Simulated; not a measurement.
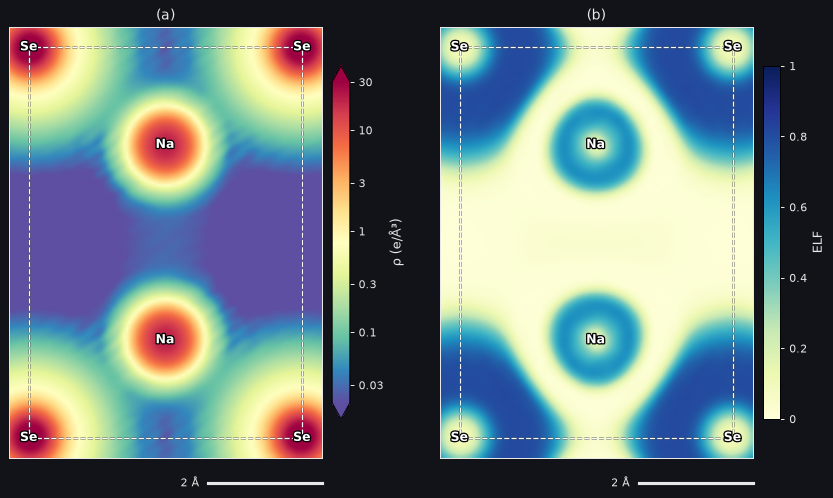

Figure 1: Na$_{2}$Se. (a) valence pseudo-density; (b) electron localisation function on the (100) plane of the conventional cell.

Space group I4/mmm; started from the antifluorite prototype, which need not be the ambient phase; changed on purpose from its base cell (uniaxial z strain +1.1%).

Method: DFT, HSE06, plane waves, PAW.

The density is the valence pseudo-density of a PAW calculation; it isn't the true density close to the nuclei.

Question: What does the map show?

Answer:
- Atoms in the plane: Se and Na.
- Na–Se (2.95 Å): ρ is about 0.16 e/Å³ halfway; the ELF is about 0.65 at the midpoint (a closed-shell, largely ionic contact).
- Between the atoms the lowest density in this plane is 0.004 e/Å³.
- The features right at Na lie inside the PAW spheres, where the map follows smoothed inner orbitals and isn't to be read closely.

The HSE06 single point behind this (3 atoms in its input) took 62 s on 4 threads (processor not recorded). Launch command: `dft run input.yaml --threads 4 --pin off --max-ram 3686MiB --backend cpu --events-out ev --progress --plain --runs-dir out`. The program was a development build.
